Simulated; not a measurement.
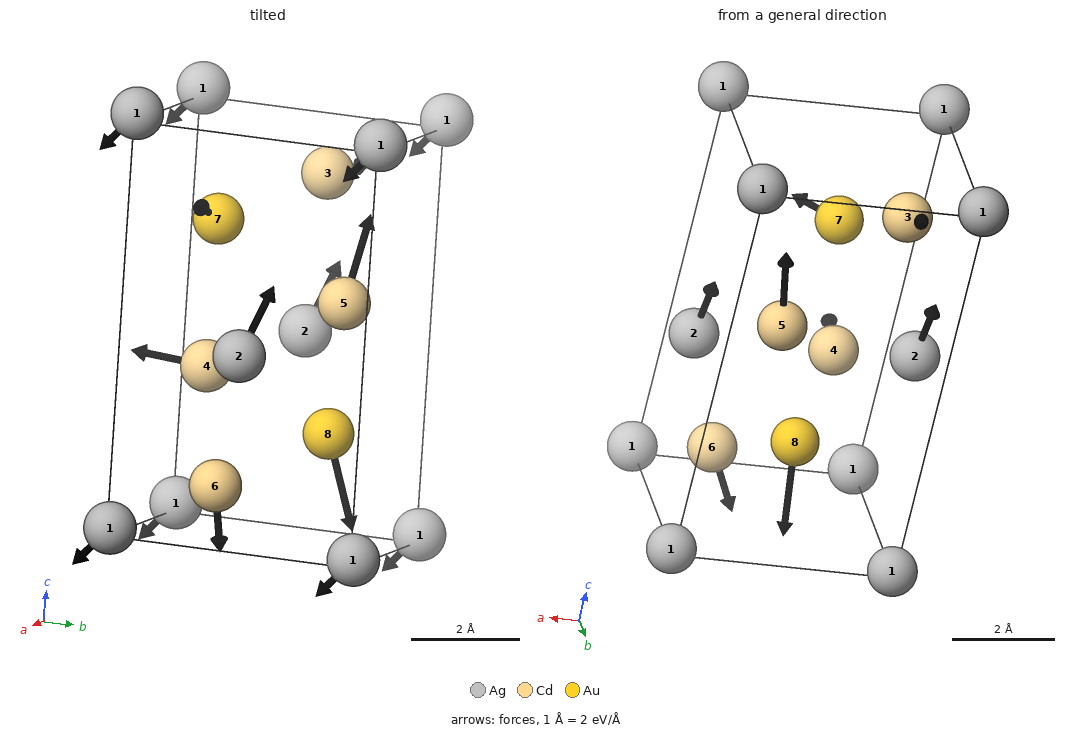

Drawn in the spheres-only manner and seen slightly off an axis and from a general direction. The lines enclose the cell (the run's own, in a reduced setting); boundary atoms appear with their images. The arrows are the computed forces on the atoms.

System: Cd2AgAu. Electronic-structure method: unnamed code, DFT, PAW plane waves, r2SCAN. Parameters: an energy cutoff of 500 eV, k-points about 0.32 Å⁻¹ apart, Fermi-Dirac smearing of 0.1 eV, no spin polarisation.

Would an optimiser stop at this geometry?

No. The atoms still feel forces of up to about 2.9 eV/Å, far above a usual threshold of 0.01 to 0.03 eV/Å.

About the cell: it is a known structure type with the cell strained and the atoms shaken on purpose, and it is unrelaxed. It went into a calculation with the program.

Cost: the run behind this (8 atoms in its input) took 3.1 min (wall time) on 2 threads of Arm Neoverse N1. The host was shared, and the program was a development build.
